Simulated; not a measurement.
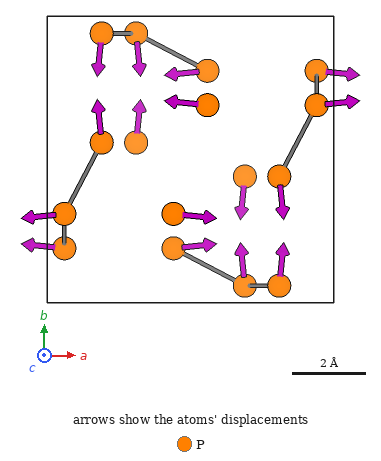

Normal modes of crystalline P (a generated structure), space group I-42d (No. 122), at the zone centre. The optical levels lie at 94, 115 (×2), 159, 161 (×2), 191, 200, 211, 371, 389 (×2), 401, 406 (×2), 412, 416, 426, 449 (×2), 476 cm⁻¹. One mode is drawn. The purple arrows give the relative displacements of the atoms. A ball-and-stick model of the conventional cell (2 times the calculation's cell), seen along the c axis. Lengths and directions refer to the drawn axes.

Theory: DFT PBE, scalar-relativistic, plane waves, PAW. (plane-wave cutoff 420 eV; k-point mesh 6 × 6 × 6; occupations fixed; no spin polarisation)

Frequencies are those without the non-analytic (LO–TO) term.

**Which of these frequencies is the drawn mode's?**

The level at 371 cm⁻¹. This is the B₁ mode, optical level 8 of 16, counted from below, Raman-active by symmetry. Atoms of one kind move against one another, with no net shift of their sublattice; of the bonds it mainly stretches P–P, some lengthening while others shorten.

Time and hardware: the PBE phonon run behind this needed 4.3 min of wall time on 4 threads of Intel Xeon 6975P-C (Granite Rapids), with a peak memory of 2.9 GiB. The host was shared, so the time is rough. The program was a development build.
